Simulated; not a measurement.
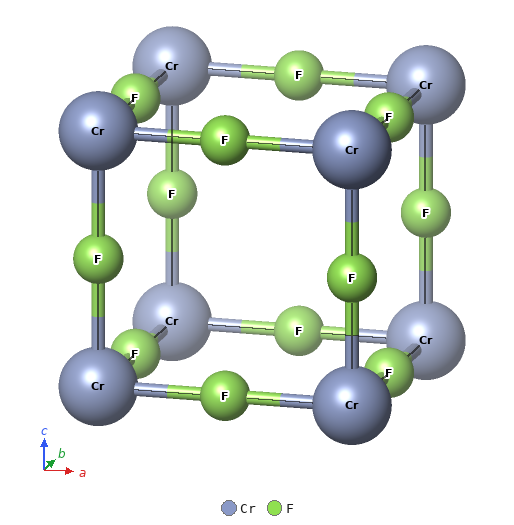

Ball-and-stick representation of a periodic structure, projected slightly off an axis. The wireframe shows the conventional unit cell. Cell: a = 3.87 Å, b = 3.87 Å, c = 3.87 Å, α = 90.00°, β = 90.00°, γ = 90.00°.

The starting point was a generated cell, made by putting these elements into a known structure type (the compound may or may not exist in this form). This is the structure after a relaxation with DFT, PAW plane waves, PBE+U.

Give a description of the structure.

Chemical formula CrF₃. Space group Pm-3m (No. 221), lattice primitive cubic. In terms of structure types, this is ReO₃ type. The cell has 4 atoms, namely 1 Cr, 3 F. The neighbours of Cr are six F in an octahedral arrangement at about 1.9 Å. F is surrounded by two Cr in a linear arrangement at about 1.9 Å. The bonds build a three-dimensional framework.

All computed values are from the program, DFT, PAW plane waves, PBE+U. Settings: a kinetic-energy cutoff of 420 eV, k-points about 0.28 Å⁻¹ apart, Fermi-Dirac smearing of 0.053 eV, U_eff = 4.65 eV on Cr d, collinear spins.

Which atoms carry magnetic moments in this run, and how do they order?

The state reached is antiferromagnetic. Sizes: Cr 2.4 μB; net moment 0.0 μB in the run's cell of 8 atoms.

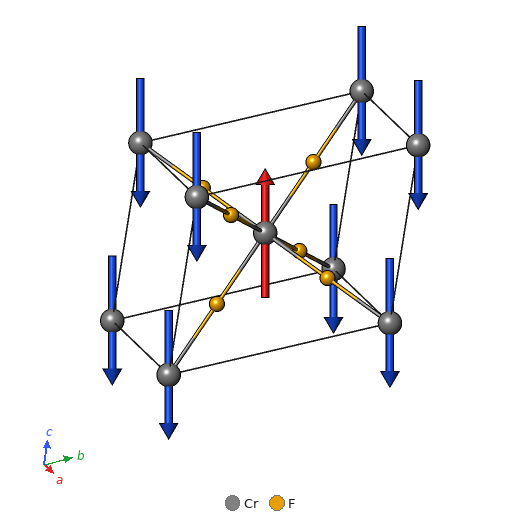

Site moments above 0.25 μB as arrows, small induced ones on non-metal atoms left out (red along the largest or up, blue against, purple across). The run's cell of 8 atoms is drawn, so axes and origin can differ from the first picture.

Predict the gap.

An insulator at this level, with a gap of 3.51 eV on the k-mesh.

Estimate the Bader charges.

Cr +2.13 e; F -0.71 e.

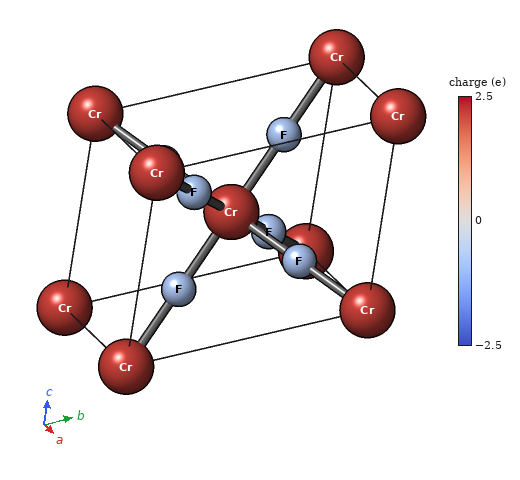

The atoms coloured by those charges. The run's cell of 8 atoms is drawn, so axes and origin can differ from the first picture.

Do the forces and the stress vanish for this geometry?

Yes. All forces vanish to within 0.01 eV/Å. The pressure is 0.0 GPa, close to zero.

Run time: the run behind this (8 atoms in its input) took 80 s (wall time) on 2 threads of AMD EPYC 7R43 (Zen 3), with a peak memory of 0.54 GiB. Command: `dft run input.yaml --threads 2 --pin off --max-ram 4096MiB --backend cpu --events-out ev --progress --plain --runs-dir out`. The host was shared, so the time is rough. The program was a development build.
